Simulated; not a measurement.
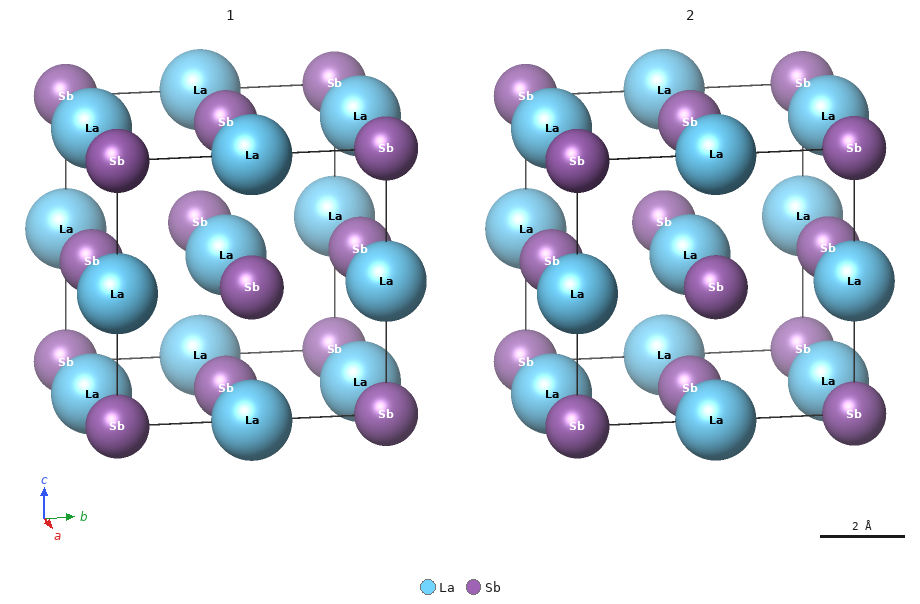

Two geometries of solid LaSb (built on the rocksalt type): one is the relaxed structure, the other was perturbed away from it. The picture is a spheres-only view of the conventional cell (4 times the calculation's cell), seen slightly off an axis. Lengths and directions refer to the drawn axes.

These are results of an electronic-structure code, DFT PBE, scalar-relativistic, plane waves, PAW, not measurements. (plane-wave cutoff 420 eV; k-point mesh 10 × 10 × 10; occupations gaussian; smearing width 0.05 eV; no spin polarisation)

**Which is the distorted one, and what does the distortion cost?**

Structure 2 is the perturbed one. The cell is strained by +3.0 % along b and none across it (volume +3.0 %), the atoms keeping their fractional coordinates. No relaxation follows. The energy rises by 10.9 meV per atom. The pressure goes from 0.0 to −1.3 GPa. The principal stresses (compression positive) are −3.1 GPa along b and −0.4 GPa across it. All forces vanish by symmetry. Among the bonded contacts that change: La–Sb 3.275 → 3.275 to 3.373 Å. The space group (tolerance 0.01 Å) goes from Fm-3m (No. 225) to I4/mmm (No. 139).

Of two timed runs behind this (PBE single point; inputs of 2 atoms), the shorter took 4.3 s of wall time and the longer 8.3 s, on 2 threads of Arm Neoverse N1. Launch command: `dft run input.yaml --threads 2 --pin off --max-ram 3072MiB --backend cpu --events-out ev --progress --plain --runs-dir out`. The hosts were shared, and the program was a development build.
